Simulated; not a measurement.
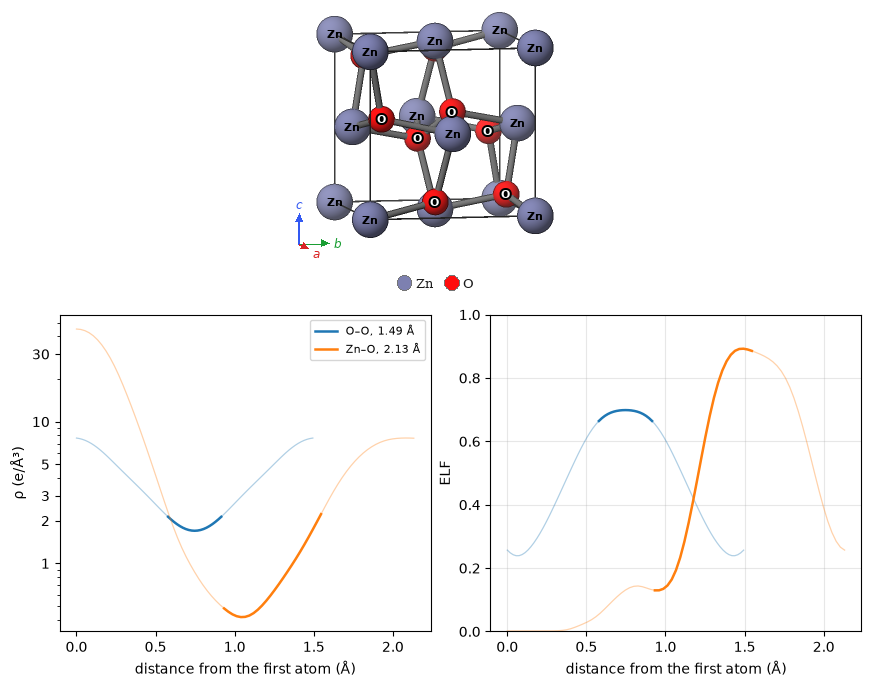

*ZnO₂. Valence charge density (pseudo) and electron localisation function along straight lines between neighbouring atoms. Thin, pale parts lie inside the atomic spheres. The structure is drawn too.*

Space group Pa-3; a generated structure, not necessarily the stable one.

These are results of DFT PBE, scalar-relativistic, plane waves, PAW, not measurements.

In a PAW calculation such maps are meaningful between the atoms, not at the nuclei.

> What can be read from the curves?

O–O (1.49 Å): the density is about 1.7 e/Å³ at the midpoint; the ELF peaks at about 0.70 between the atoms.
Zn–O (2.13 Å): ρ is about 0.42 e/Å³ halfway; the ELF peaks at about 0.90 in the valence shell of O, 0.6 Å from its nucleus, and is about 0.20 at the midpoint; no shared electron pair shows on this line.

Run time: the PBE single point behind this (12 atoms in its input) took 55 s of wall time on one thread of Intel Xeon at 2.7 GHz, with a peak memory of 0.64 GiB. The host was shared, so the time is rough. The program was a development build.
